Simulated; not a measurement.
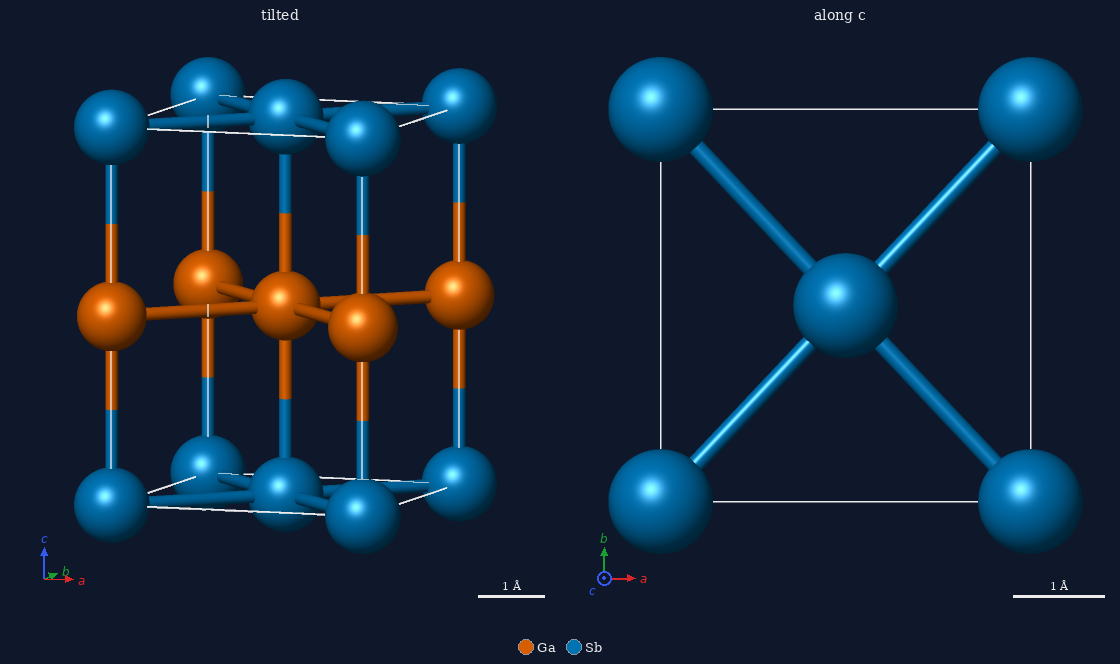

Structure drawing (ball-and-stick), viewed slightly off an axis and along the c axis. The lines enclose the conventional unit cell; boundary atoms appear with their images. Cell: a = 4.11 Å, b = 4.35 Å, c = 5.85 Å, α = 90.00°, β = 90.00°, γ = 90.00°.

Its origin is a random cell made by a generator, so it need not be a real form of the compound. Earlier steps of the study may have refined or changed the cell and positions. A calculation with the program used it as input.

Give a description of the structure.

Answer. Its composition is GaSb. It is base-centred orthorhombic, space group Cmmm (No. 65). The cell holds 4 atoms (2 Ga, 2 Sb), Z = 2. Ga is linked to four Ga and two Sb in an octahedral arrangement (about 3.0 Å to Ga, 2.9 Å to Sb). Each Sb has four Sb and two Ga in an octahedral arrangement (about 3.0 Å to Sb, 2.9 Å to Ga). The bonds build a three-dimensional framework.

Level of theory: DFT PBE, scalar-relativistic, plane waves, PAW. Settings were E_cut = 420 eV, k-points about 0.12 Å⁻¹ apart, Gaussian smearing of 0.1 eV, no spin polarisation.

Metal or not?

Answer. No gap: in this calculation bands cross the Fermi level.

How charged are the atoms, by the Bader scheme?

Answer. Ga +0.07 e; Sb -0.07 e.

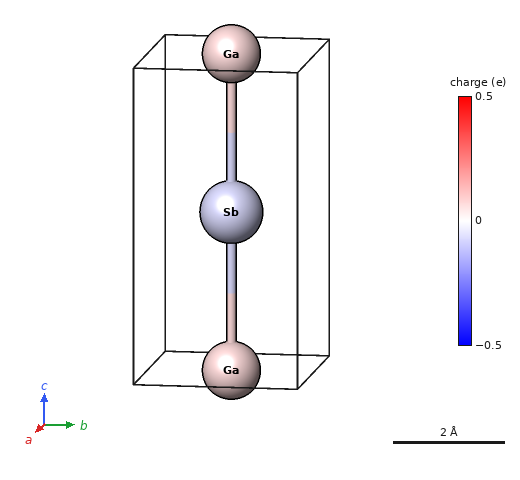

The atoms coloured by those charges. The run's cell of 2 atoms is drawn, so axes and origin can differ from the first picture.

Is this an equilibrium geometry for the method given?

Answer. Yes. All forces vanish to within 0.01 eV/Å. The pressure is 0.0 GPa, close to zero.

The PBE single point behind this (2 atoms in its input) took 71 s of wall time on one thread of Intel Xeon at 2.7 GHz, with a peak memory of 0.9 GiB. Launch command: `dft run input.yaml --threads 1 --pin off --max-ram 2560MiB --backend cpu --events-out ev --progress --plain --runs-dir out`. The host was shared, so the time is rough. The program was a development build.
